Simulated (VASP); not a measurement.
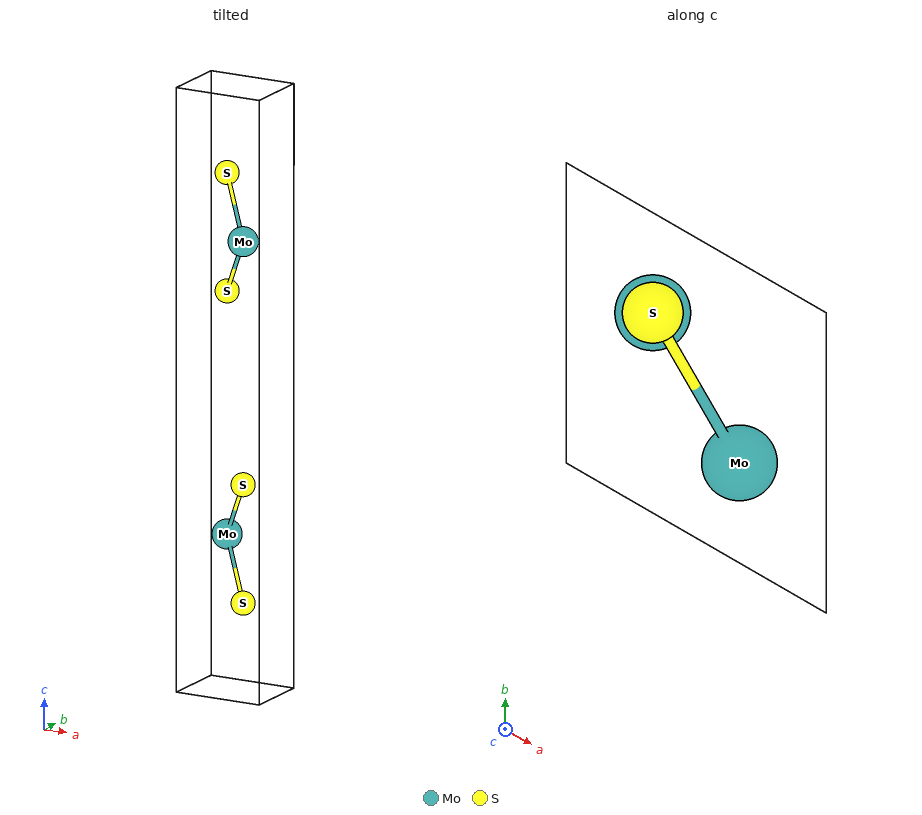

MoS2, 2H molybdenite (MoS₂) type, space group P6₃/mmc (No. 194), a = 3.161 Å, b = 3.161 Å, c = 15.983 Å, α = 90.00°, β = 90.00°, γ = 120.00°. The crystal in a ball-and-stick representation, seen slightly off an axis and along the c axis. The parallelepiped is the conventional unit cell. This one geometry was run with seven functionals. The cell is a cell made by a generator, which needn't be a real form of the compound. The cell was built by a generator and isn't the measured one.

Alike in all runs: VASP 6.6.1; VASP's PAW PBE potentials, release 64 (Mo_sv, S); cutoff 520 eV; k mesh 8 × 8 × 2 on the run's cell of 6 atoms; occupations fermi-dirac, width 0.05 eV; no spin polarisation; no spin-orbit coupling.

```tsv
level	pressure (GPa)	gap (eV)
PBE+D3(BJ)	?	?
SCAN+rVV10	-0.6	1.98
vdW-DF	5.4	1.85
rev-vdW-DF2	0.3	1.86
PBE	1.4	1.87
optB88-vdW	2.1	1.85
PBE+TS	-0.3	1.87
```

> Fill in the row of PBE+D3(BJ).

Pressure -0.8 GPa; gap 1.87 eV. That is the lowest pressure of all.

Gaps are the least found among the computed k-points; where the band edges lie elsewhere, the true gap is smaller, at times by an eV.

Caveat: rows whose functional differs from that of their potentials carry a shift in pressure and volume, which can reorder them; GGAs such as PBE, without a dispersion term, bind van der Waals layers too weakly, while LDA tends to overbind them; semilocal functionals give gaps below the measured ones.

Timing: 7 timed runs behind this (inputs of 6 atoms) took 48 s to 11 min of wall time each (median 1.8 min), on one MPI rank of Intel Xeon 6975P-C (Granite Rapids). For example: PBE+D3(BJ) single point, 49 s; PBE single point, 52 s; optB88-vdW single point, 1.8 min; rev-vdW-DF2 single point, 1.9 min; vdW-DF single point, 2.1 min. Launch command: `mpirun -np 1 vasp_std > vasp.out`. Each time covers all that its run computed. The hosts were shared with other jobs, which can slow a run.
